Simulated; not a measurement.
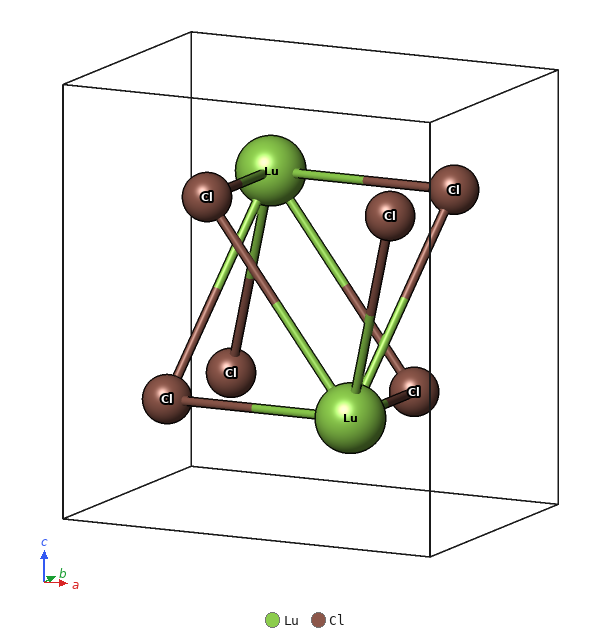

The crystal in a ball-and-stick representation, seen slightly off an axis. The wireframe shows the conventional unit cell. Cell: a = 6.55 Å, b = 6.55 Å, c = 5.57 Å, α = 90.00°, β = 90.00°, γ = 120.00°.

Origin: a generated cell, made by putting these elements into a known structure type (the compound may or may not exist in this form); unrelaxed. The program was used for an electronic-structure calculation on it.

Question: Describe the arrangement of the atoms.

Answer: This is LuCl$_{3}$. Its lattice is primitive hexagonal, its space group P6_3/mmc (No. 194). The cell comprises 2 formula units: 2 Lu, 6 Cl. Lu bonds to twelve Cl in an anticuboctahedral arrangement at about 3.3 to 3.4 Å. Cl is surrounded by four Lu at about 3.3 to 3.4 Å. The bonds build a three-dimensional framework.

Method used: DFT, PAW plane waves, r2SCAN, spin-orbit. It ran with a plane-wave cutoff of 500 eV, k-points about 0.23 Å⁻¹ apart, Gaussian smearing of 0.011 eV, no moments seeded, so the run stays non-magnetic, spinor wavefunctions.

Question: Metal or not?

Answer: A semiconductor at this level, with a gap of 1.94 eV on the k-mesh.

Question: What does a Bader analysis give?

Answer: Lu +2.28 e; Cl -0.76 e.

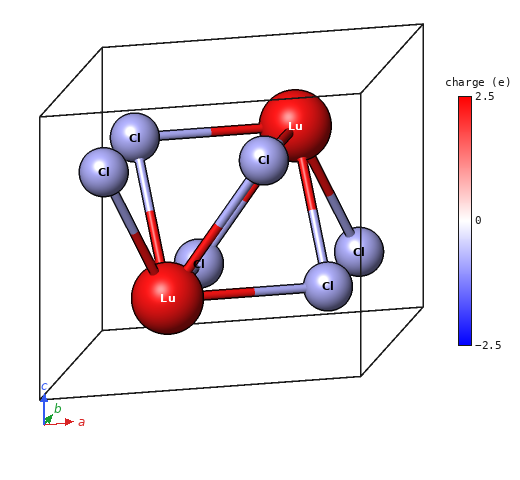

The atoms coloured by those charges. The run's cell of 8 atoms is drawn, so axes and origin can differ from the first picture.

Question: Is this an equilibrium geometry for the method given?

Answer: No. The largest force is 0.92 eV/Å, on Cl. The pressure is -10.6 GPa, so the cell would contract.

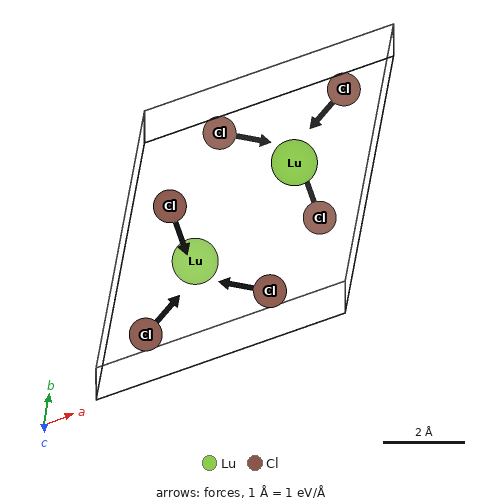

The forces as arrows. The run's cell of 8 atoms is drawn, so axes and origin can differ from the first picture.

Run time: the run behind this (8 atoms in its input) took 4.9 min of wall time on 4 threads (processor not recorded). The program was a development build.
